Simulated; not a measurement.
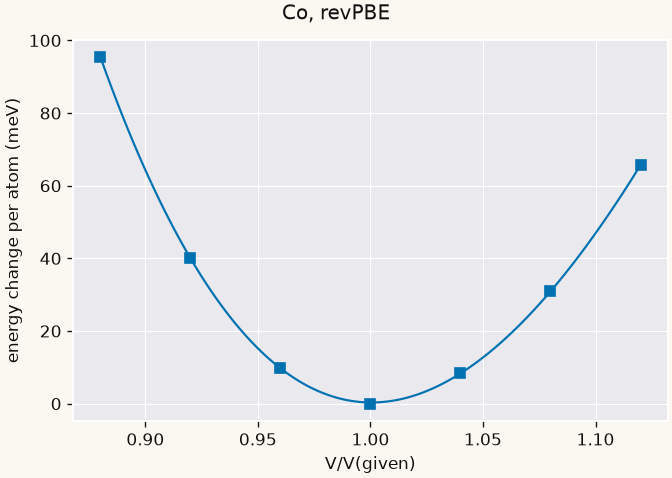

Plotted: energy change per atom against V/V(given) for Co, space group Pm-3m (No. 221).

Starting cell:
```
CELL_PARAMETERS angstrom
2.35851 0.00000 0.00000
0.00000 2.35851 0.00000
0.00000 0.00000 2.35851
ATOMIC_POSITIONS crystal
Co 0.00000 0.00000 0.00000
```

How it was computed, with an electronic-structure code: plane-wave DFT, scalar-relativistic PAW made under PBE with cores redone for the functional, no dispersion; the given relaxed cell is scaled uniformly, energy at zero smearing counts from the unscaled cell, pressure at the given Fermi-Dirac smearing is positive in compression. Level: revPBE, spin-polarised. The state reached is ferromagnetic.

- wave cutoff: 420 eV
- smearing width: 0.05 eV
- k mesh: 15×15×15

V(given) is 13.12 Å³/atom.

From this curve and the settings, what does the calculation give for the pressure and largest site moment at the same points?

The pressure falls from 21.63 GPa at V/V(given) 0.88 to −12.04 GPa at 1.12, and changes sign near 1.00. The largest site moment rises from 1.72 μB at V/V(given) 0.88 to 2.01 μB at 1.12.

```csv
V/V(given),pressure (GPa),largest site moment (μB)
0.88,21.63,1.72
0.92,12.64,1.79
0.96,6.13,1.89
1.00,0.04,1.93
1.04,-4.86,1.96
1.08,-8.82,1.99
1.12,-12.04,2.01
```

Keep in mind: search for a lower magnetic state is off.

Run times: 7 timed runs behind this (revPBE equation of state) took 2.1 to 3.3 s of wall time each (median 2.6 s), on 2 threads of Arm Neoverse V1. The hosts were shared with other jobs. The program was a development build.
